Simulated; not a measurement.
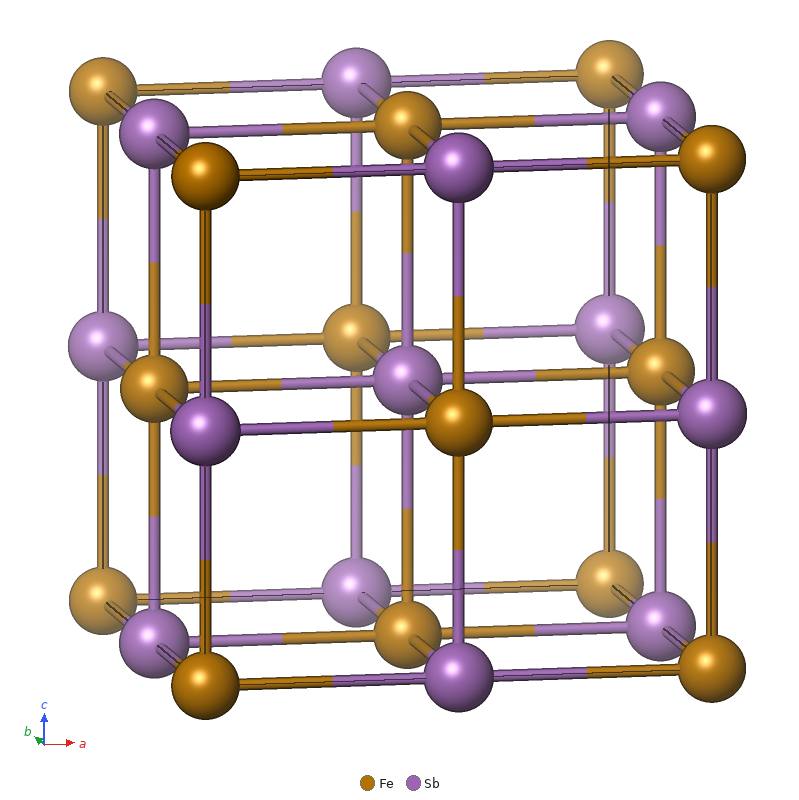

Ball-and-stick model, viewed slightly off an axis. The parallelepiped is the conventional unit cell. Cell: a = 5.59 Å, b = 5.59 Å, c = 5.59 Å, α = 90.00°, β = 90.00°, γ = 90.00°.

Where the cell comes from: a generated cell, made by putting these elements into a known structure type (the compound may or may not exist in this form). No relaxation was applied. It went into a calculation with the program.

Q: Caption:

A: Chemical formula FeSb. It belongs to space group Fm-3m (No. 225) and has a face-centred cubic lattice. Structure type: rock salt (NaCl type). Atoms per cell: 8 (4 Fe, 4 Sb). Each Fe has six Sb in an octahedral arrangement at about 2.8 Å. Sb bonds to six Fe in an octahedral arrangement at about 2.8 Å. The bonds build a three-dimensional framework.

Electronic-structure method: DFT, PAW plane waves, r2SCAN. Parameters: plane-wave cutoff 500 eV, k-points about 0.31 Å⁻¹ apart, Fermi-Dirac smearing of 0.1 eV, collinear spins.

Q: Which atoms carry magnetic moments in this run, and how do they order?

A: The state reached is antiferromagnetic. Sizes: Fe 3.3 μB; net moment 0.0 μB in the run's cell of 4 atoms.

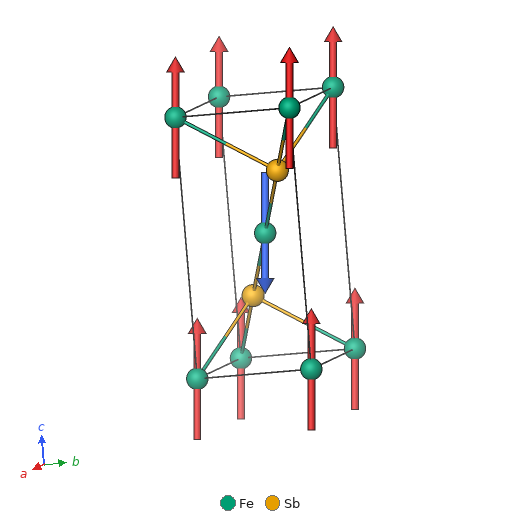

Site moments above 0.25 μB as arrows, small induced ones on non-metal atoms left out (red along the largest or up, blue against, purple across). The run's cell of 4 atoms is drawn in a reduced setting, so axes and origin can differ from the first picture.

Q: What is the electronic character?

A: No gap: in this calculation bands cross the Fermi level.

Q: How are the electrons shared out in a Bader analysis?

A: Fe +0.51 e; Sb -0.51 e.

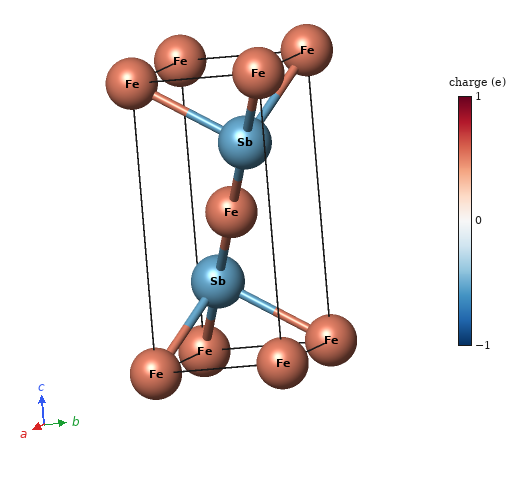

The atoms coloured by those charges. The run's cell of 4 atoms is drawn in a reduced setting, so axes and origin can differ from the first picture.

Q: Are forces and stress small enough to call this relaxed?

A: No. All forces vanish to within 0.01 eV/Å. The pressure is -1.9 GPa, so the cell would contract.

Timing: the run behind this (4 atoms in its input) took 2.7 min (wall time) on one thread (processor not recorded). The program was a development build.
